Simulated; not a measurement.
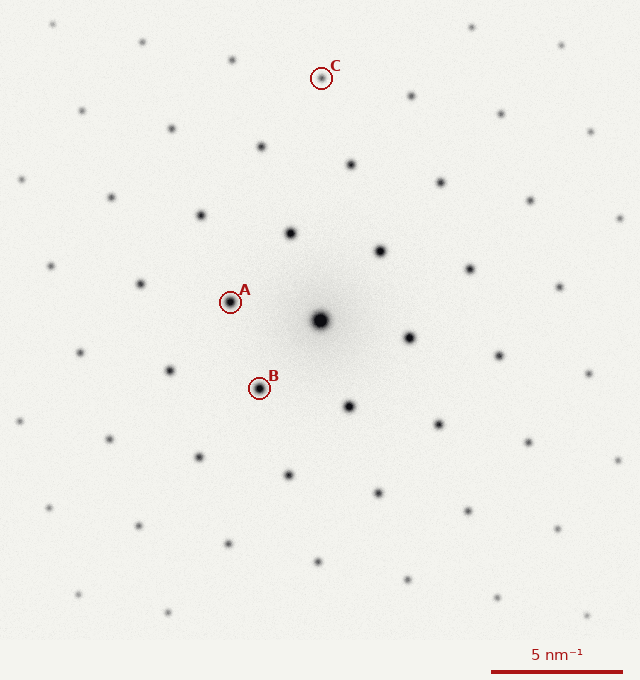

The pattern is a kinematic simulation for 120 kV electrons (no multiple scattering; isotropic B = 1 Å²). The zone axis points towards the electron source and the pattern is seen from the source side.

Crystal: Sm, space group Im-3m (No. 229), a = 4.046 Å. Structure: the input geometry of an electronic-structure calculation (not necessarily at equilibrium); the starting structure was generated, so it need not be a known form of this composition.

Spot A is indexed -1 0 1 and spot B 0 -1 1.

Question: Index the other marked spot.

Answer: C = 2A − 3B = -2 3 -1 (d = 1.081 Å).

Question: Give [uvw].

Answer: The cross product of A and B is parallel to [111]; every spot obeys hu + kv + lw = 0.

The PBE single point behind this took 24 s on 2 threads (processor not recorded). The program was a development build.
